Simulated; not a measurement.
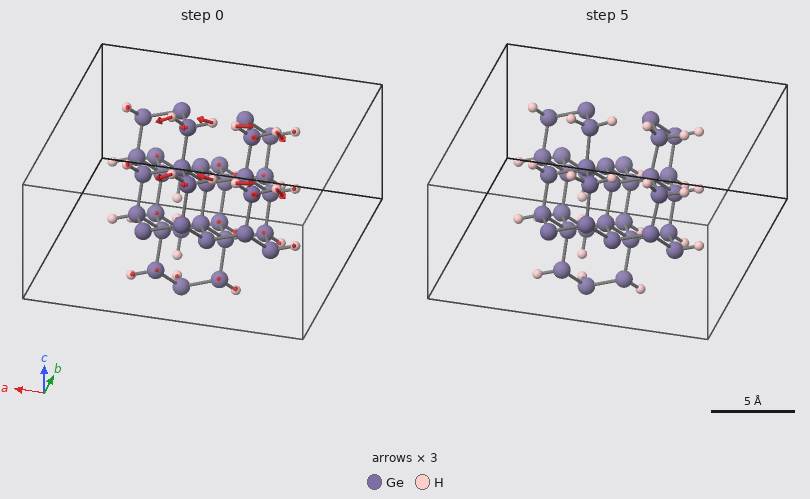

The structure of a wire of composition Ge15H12 before (left) and after (right) a relaxation, at one scale. The red arrows give the displacements, magnified 3 times.

A ball-and-stick model of the 2 repeat of the cell, with the vacuum cut short (origin shifted), seen from a free direction.

Method: DFT, PBEsol, PAW, plane waves. (plane-wave cutoff 420 eV; k-point mesh 1 × 1 × 8; no spin polarisation; atoms relaxed in a fixed cell; force threshold 0.03 eV/Å; at most 80 steps)

> Summarise the run.

The largest moves relative to the structure's centre, 0.40 Å, are those of H atoms. By element the largest moves are H 0.40 Å, Ge 0.18 Å. The cell stays as it was. Among the contacts that change: Ge–Ge 2.534 → 2.430 Å, Ge–H 1.601 → 1.536 Å, Ge–H 1.606 → 1.552 Å, Ge–Ge 2.486 → 2.433 Å. Bond angles that change, for instance: Ge–Ge–Ge 108.3° → 111.8°, Ge–Ge–H 111.5° → 108.0°, Ge–Ge–H 107.5° → 110.8°. The energy falls by 0.387 eV per cell of the calculation in 5 geometry steps. Largest force component: 0.74 eV/Å at the start, 0.01 eV/Å at the end.

Timing: the PBEsol relaxation behind this (27 atoms in its input) took 4.2 s (wall time) on one NVIDIA GB200 GPU, with 8 threads of Arm Neoverse V2. The host was shared with other jobs. The program was a development build.
